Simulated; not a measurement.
System: zincblende CaO, space group F-43m, 2 atoms in the primitive cell, relaxed with r2SCAN; cubic a = 5.213 Å. Starting point: PBE, built-in PAW set, no spin polarisation, no spin-orbit coupling, 6×6×6 k mesh, 420 eV cutoff, fixed occupations. Many-body step: G0W0 with empty bands 262, screening cutoff 220 eV and frequency treatment contour deformation.

In PBE the smallest gap over these k points is 3.33 eV, with direct gaps of 3.95 eV at Γ, 4.95 eV at X and 4.96 eV at (0.17, −0.50, −0.33).

What does G0W0 give?

Over the k points that were corrected, the smallest gap goes from 3.33 eV in PBE ((0.17, −0.50, −0.33) to Γ) to 4.84 eV in G0W0 (X to Γ), a change of +1.51 eV (+45 %). Counted from the valence top, the lowest empty level moves by +1.51 eV at Γ, +2.06 eV at X and +2.12 eV at (0.17, −0.50, −0.33); over the 16 points that were corrected the shifts run from +1.51 to +2.31 eV: a spread of 0.80 eV on a mean of 1.99 eV, so one scissor shift doesn't describe this level. Only two empty levels a point were corrected, so a higher one could drop under them. The quasiparticle weight (renormalisation factor) lies between 0.72 and 0.83 for the top filled and first empty levels.

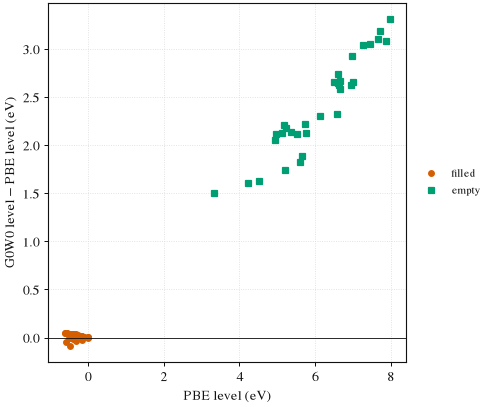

Change of each level from PBE to G0W0 against its PBE energy, both sets counted from their own valence top.

```
             k point  PBE direct gap (eV)  G0W0 direct gap (eV)
                   Γ                 3.95                  5.41
                   X                 4.95                  7.00
(0.17, −0.50, −0.33)                 4.96                  7.08
```

The k mesh is thin for GW. The usual form of CaO is rocksalt. Bands, cutoffs and mesh are finite, so these values aren't at the basis limit.

Cost: a run of the calculation behind this (2 atoms in its input) needed 6.9 min on 2 threads of Arm Neoverse V1, with a peak memory of 0.57 GiB. Command: `dft run input.yaml --threads 2 --pin off --max-ram 2211MiB --backend cpu --events-out ev --progress --plain --runs-dir out`. The host was shared with other jobs. The program was a development build.
